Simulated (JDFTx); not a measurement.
# ZrAs (P6/mmm) in JDFTx: reference runs

Aim: a first look at ZrAs with PBE, on the cell as given and on a disturbed one.

All numbers are computed with JDFTx 1.7.0 (patched build); they aren't measurements. Logs are shortened: lines on timing, memory, paths and dates and some standing lists are left out, and cuts for length are marked. The log counts tension as positive stress, the text compression.

### Step 1. The crystal as given

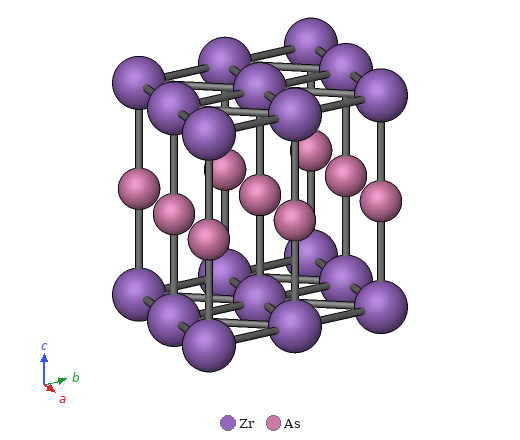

The structure, seen slightly off an axis (zirconium purple, arsenic pink).

The cell was built by a generator and needn't be a form met in nature.

### Step 2. Single point, PBE

The input, ZrAs.in:

```
lattice \
    5.8653319456    -2.9326659728     0.0000000000 \
    0.0000000000     5.0795271312     0.0000000000 \
    0.0000000000     0.0000000000    10.2065619772
coords-type Lattice
ion Zr     0.0000000000     0.0000000000     0.0000000000 1
ion As     0.0000000000     0.0000000000     0.5000000000 1

ion-species pseudo/Zr.upf
ion-species pseudo/As.upf
elec-cutoff 42 336
elec-ex-corr gga-PBE
kpoint-folding 10 10 5
elec-smearing Fermi 0.0018374661
elec-n-bands 20
electronic-SCF nIterations 100 energyDiffThreshold 1e-09
electronic-minimize nIterations 30 energyDiffThreshold 1e-7
converge-empty-states yes
forces-output-coords Cartesian

dump-name run.$VAR
dump End Ecomponents EigStats BandEigs Kpoints Forces Stress ElecDensity Dtot KEdensity
```

Potentials or basis: PseudoDojo-SR-PBE-0.5-standard with smoothed tails.

Run with:

```bash
$ jdftx -c 1 -i ZrAs.in -o ZrAs.out
```

The program printed:

```text
*************** JDFTx 1.7.0 (patched build) ***************

Input parsed successfully to the following command list (including defaults):
[... the input with its defaults ...]

---------- Setting up symmetries ----------

Found 24 point-group symmetries of the bravais lattice
Found 24 space-group symmetries with basis
Applied RMS atom displacement 0 bohrs to make symmetries exact.

---------- Initializing the Grid ----------
R =
[      5.86533     -2.93267            0  ]
[            0      5.07953            0  ]
[            0            0      10.2066  ]
unit cell volume = 304.085
G =
[    1.07124   0.618481         -0  ]
[          0    1.23696          0  ]
[          0         -0   0.615603  ]
Minimum fftbox size, Smin = [  52  52  88  ]
Chosen fftbox size, S = [  54  54  90  ]

---------- Initializing tighter grid for wavefunction operations ----------
R =
[      5.86533     -2.93267            0  ]
[            0      5.07953            0  ]
[            0            0      10.2066  ]
unit cell volume = 304.085
G =
[    1.07124   0.618481         -0  ]
[          0    1.23696          0  ]
[          0         -0   0.615603  ]
Minimum fftbox size, Smin = [  36  36  60  ]
Chosen fftbox size, S = [  36  36  60  ]

---------- Exchange Correlation functional ----------
Initalized PBE GGA exchange.
Initalized PBE GGA correlation.

---------- Setting up pseudopotentials ----------
Width of ionic core gaussian charges (only for fluid interactions / plotting) set to 0

Reading pseudopotential file 'pseudo/Zr.upf':
  'Zr' pseudopotential, 'PBE' functional
  Generated using ONCVPSP code by D. R. Hamann
  12 valence electrons, 4 orbitals, 6 projectors, 1001 radial grid points, with lMax = 2
    4S    l: 0   occupation:  2.0   eigenvalue: -2.003021
    4P    l: 1   occupation:  6.0   eigenvalue: -1.192945
    4D    l: 2   occupation:  2.0   eigenvalue: -0.132262
    5S    l: 0   occupation:  2.0   eigenvalue: -0.163149
  Core radius for overlap checks: 1.48 bohrs.

Reading pseudopotential file 'pseudo/As.upf':
  'As' pseudopotential, 'PBE' functional
  Generated using ONCVPSP code by D. R. Hamann
  15 valence electrons, 3 orbitals, 6 projectors, 1001 radial grid points, with lMax = 2
    3D    l: 2   occupation: 10.0   eigenvalue: -1.493697
    4S    l: 0   occupation:  2.0   eigenvalue: -0.532653
    4P    l: 1   occupation:  3.0   eigenvalue: -0.190913
  Core radius for overlap checks: 1.74 bohrs.

Initialized 2 species with 2 total atoms.

Folded 1 k-points by 10x10x5 to 500 k-points.

---------- Setting up k-points, bands, fillings ----------
Reduced to 42 k-points under symmetry.
Computing the number of bands and number of electrons
Calculating initial fillings.
nElectrons:  27.000000   nBands: 20   nStates: 42

----- Setting up reduced wavefunction bases (one per k-point) -----
average nbasis = 3954.058 , ideal nbasis = 3953.332

---------- Setting up ewald sum ----------
Optimum gaussian width for ewald sums = 2.390031 bohr.
Real space sum over 1521 unit cells with max indices [  6  6  4  ]
Reciprocal space sum over 2057 terms with max indices [  5  5  8  ]

---------- Allocating electronic variables ----------
Initializing wave functions:  linear combination of atomic orbitals
Note: number of bands (20) exceeds available atomic orbitals (19)
Zr pseudo-atom occupations:   s ( 2 2 )  p ( 6 )  d ( 2 )
As pseudo-atom occupations:   s ( 2 )  p ( 3 )  d ( 10 )
	FillingsUpdate:  mu: +0.517418895  nElectrons: 27.000000
LCAOMinimize: Iter:   0  F: -143.1871373671456524  |grad|_K:  6.201e-03  alpha:  1.000e+00
	FillingsUpdate:  mu: +0.474218460  nElectrons: 27.000000
LCAOMinimize: Iter:   1  F: -143.2464961022003820  |grad|_K:  3.415e-04  alpha:  1.623e-01  linmin:  1.318e-01  cgtest: -8.850e-01
LCAOMinimize: 	Predicted alpha/alphaT>3.000000, increasing alphaT to 4.868393e-01.
[... 10 lines of inner loops ...]
LCAOMinimize: Encountered beta<0, resetting CG.
	FillingsUpdate:  mu: +0.475520015  nElectrons: 27.000000
LCAOMinimize: Iter:   6  F: -143.2468449712760616  |grad|_K:  3.973e-07  alpha:  6.547e-01  linmin: -1.699e-04  cgtest:  1.423e-03
LCAOMinimize: Converged (|Delta F|<1.000000e-06 for 2 iters).

-------- Electronic minimization -----------
Will mix electronic density at each iteration.
	FillingsUpdate:  mu: +0.475520015  nElectrons: 27.000000
	FillingsUpdate:  mu: +0.465256567  nElectrons: 27.000000
SCF: Cycle:  0   F: -143.295655381799918   dF: -4.881e-02   |Residual|: 5.214e-02   |deigs|: 6.432e-02
	FillingsUpdate:  mu: +0.460898035  nElectrons: 27.000000
SCF: Cycle:  1   F: -143.297826161942595   dF: -2.171e-03   |Residual|: 2.506e-02   |deigs|: 1.159e-02
	FillingsUpdate:  mu: +0.457701572  nElectrons: 27.000000
SCF: Cycle:  2   F: -143.298395151295495   dF: -5.690e-04   |Residual|: 5.725e-03   |deigs|: 9.263e-03
	FillingsUpdate:  mu: +0.457713815  nElectrons: 27.000000
SCF: Cycle:  3   F: -143.298409706931977   dF: -1.456e-05   |Residual|: 2.898e-03   |deigs|: 8.550e-04
	FillingsUpdate:  mu: +0.457763676  nElectrons: 27.000000
SCF: Cycle:  4   F: -143.298412935661787   dF: -3.229e-06   |Residual|: 1.092e-03   |deigs|: 3.041e-04
	FillingsUpdate:  mu: +0.457675001  nElectrons: 27.000000
SCF: Cycle:  5   F: -143.298413939686156   dF: -1.004e-06   |Residual|: 3.772e-04   |deigs|: 2.618e-04
	FillingsUpdate:  mu: +0.457660355  nElectrons: 27.000000
SCF: Cycle:  6   F: -143.298414095390626   dF: -1.557e-07   |Residual|: 1.384e-04   |deigs|: 7.850e-05
	FillingsUpdate:  mu: +0.457655894  nElectrons: 27.000000
SCF: Cycle:  7   F: -143.298414119818602   dF: -2.443e-08   |Residual|: 5.401e-05   |deigs|: 1.253e-05
	FillingsUpdate:  mu: +0.457655827  nElectrons: 27.000000
SCF: Cycle:  8   F: -143.298414129934201   dF: -1.012e-08   |Residual|: 2.907e-05   |deigs|: 3.305e-05
	FillingsUpdate:  mu: +0.457658154  nElectrons: 27.000000
SCF: Cycle:  9   F: -143.298414132785524   dF: -2.851e-09   |Residual|: 7.584e-06   |deigs|: 1.598e-05
	FillingsUpdate:  mu: +0.457658587  nElectrons: 27.000000
SCF: Cycle: 10   F: -143.298414133734269   dF: -9.487e-10   |Residual|: 1.988e-06   |deigs|: 1.399e-05
	FillingsUpdate:  mu: +0.457658458  nElectrons: 27.000000
SCF: Cycle: 11   F: -143.298414134011921   dF: -2.777e-10   |Residual|: 1.362e-06   |deigs|: 4.767e-06
SCF: Converged (|Delta E|<1.000000e-09 for 2 iters).

Setting wave functions to eigenvectors of Hamiltonian
Converging empty states (this may take a while): |deigs|: 1.452e-04

# Stress tensor in Cartesian coordinates [Eh/a0^3]:
[ -9.95802e-06            0            0  ]
[            0 -9.95802e-06            0  ]
[            0            0  8.73538e-06  ]

# Ionic positions in lattice coordinates:
ion Zr   0.000000000000000   0.000000000000000   0.000000000000000 1
ion As   0.000000000000000   0.000000000000000   0.500000000000000 1

# Forces in Cartesian coordinates:
force Zr   0.000000000000000   0.000000000000000   0.000000000000000 1
force As  -0.000000000000000  -0.000000000000000   0.000000000000000 1

# Energy components:
   Eewald =      -97.9621383677186941
       EH =       37.5342176968843475
     Eloc =     -106.1272237083436210
      Enl =      -47.0307692203828793
      Exc =      -33.7645015745957906
 Exc_core =       13.3753914071821320
       KE =       90.6772481898587159
-------------------------------------
     Etot =     -143.2977755771158002
       TS =        0.0006385568961119
-------------------------------------
        F =     -143.2984141340119209

IonicMinimize: Iter:   0  F: -143.298414134011921  |grad|_K:  1.230e-42
IonicMinimize: Converged (|grad|_K<1.000000e-04).

#--- Lowdin population analysis ---
# oxidation-state Zr +0.189
# oxidation-state As -0.103

Dumping 'run.eigStats' ...
	eMin: -1.340062 at state 0 ( [ +0.000000 +0.000000 +0.000000 ] spin 0 )
	HOMO: +0.457160 at state 33 ( [ +0.200000 +0.300000 +0.000000 ] spin 0 )
	mu  : +0.457658
	LUMO: +0.457669 at state 39 ( [ +0.300000 +0.300000 +0.000000 ] spin 0 )
	eMax: +0.836583 at state 30 ( [ +0.200000 +0.200000 +0.000000 ] spin 0 )
	HOMO-LUMO gap: +0.000509
	Optical gap  : +0.005260 at state 33 ( [ +0.200000 +0.300000 +0.000000 ] spin 0 )
Done!
```

Wall time 2 min (1 thread of Arm Neoverse V2, shared host); peak memory 0.21 GiB.

Results:

| Quantity | Value |
| --- | --- |
| Free energy | -3899.3485 eV |
| Pressure | 0.1 GPa |
| Band gap on the k mesh | none (metal or under the smearing width) |
| Loewdin charges | Zr +0.19; As -0.10 e |

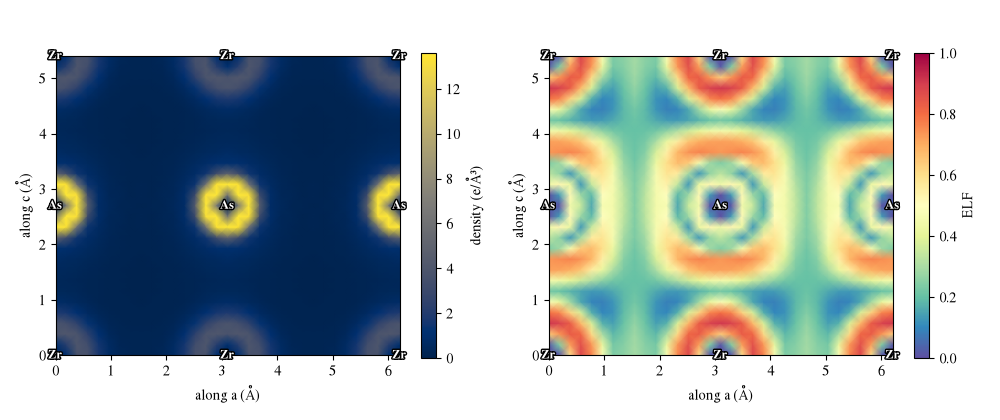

Density (left) and ELF (right) in the ac plane at y = 0.000 (fractional), which holds Zr and As. Only atoms in the plane are labelled; the density scale stops at 13.59 e/Å³. Both are smooth pseudo-fields of the valence electrons: close to the nuclei they are not physical.

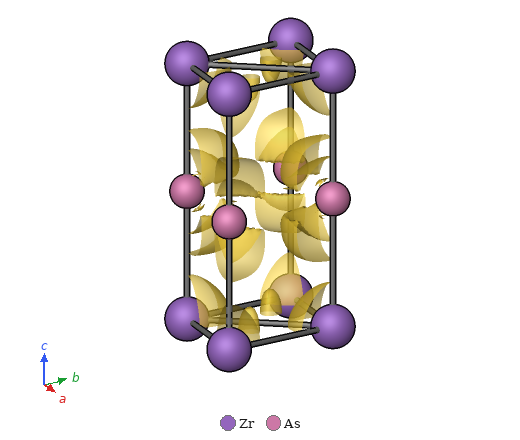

Surface of ELF = 0.53, just under the lower of the main maxima, in one cell; it is cut at the cell's faces.

ELF peaks at 0.76 on the As–Zr line, 1.0 Å from As; 0.59 between the atoms, 1.7 Å from Zr.

### Step 3. Single point, PBE (atoms moved at random, drawn with an rms of 0.05 Å)

Changes to ZrAs.in since step 2:

```diff
@@ -5,4 +5,4 @@
 coords-type Lattice
-ion Zr     0.0000000000     0.0000000000     0.0000000000 1
-ion As     0.0000000000     0.0000000000     0.5000000000 1
+ion Zr    -0.0120360000     0.0014130000     0.0016680000 1
+ion As     0.0148240000     0.0216590000     0.4975630000 1
 
@@ -21,2 +21,2 @@
 dump-name run.$VAR
-dump End Ecomponents EigStats BandEigs Kpoints Forces Stress ElecDensity Dtot KEdensity
+dump End Ecomponents EigStats BandEigs Kpoints Forces Stress
```

Potentials or basis: PseudoDojo-SR-PBE-0.5-standard with smoothed tails.

Run with:

```bash
$ jdftx -c 1 -i ZrAs.in -o ZrAs.out
```

Wall time 12 min (1 thread of Arm Neoverse V2, shared host); peak memory 0.92 GiB.

Results (log left out):

```
Free energy            : -3899.3493 eV
Pressure               : 0.1 GPa
Largest force          : 0.229 eV/Å
Band gap on the k mesh : none (metal or under the smearing width)
Loewdin charges        : Zr +0.19; As -0.10 e
```

Forces on the atoms (eV/Å):
```
Zr  -0.056 -0.060 -0.213
As   0.056  0.060  0.214
```

Stress tensor (GPa, compression positive):
```
 0.30  0.01  0.07
 0.01  0.30  0.07
 0.07  0.07 -0.38
```

Levels at points of the mesh, in eV from the Fermi level:
| k point | band 12 | band 13 | band 14 | band 15 | band 16 | band 17 |
| --- | --- | --- | --- | --- | --- | --- |
| (0.00, 0.00, 0.00) | -3.50 | 1.15 | 1.15 | 1.95 | 3.55 | 3.55 |
| (0.00, 0.50, 0.00) | -2.23 | -1.56 | -0.68 | 1.75 | 2.55 | 3.28 |
| (0.50, 0.00, 0.00) | -2.22 | -1.58 | -0.65 | 1.75 | 2.55 | 3.27 |
| (0.50, 0.50, 0.00) | -2.23 | -1.52 | -0.72 | 1.75 | 2.55 | 3.29 |
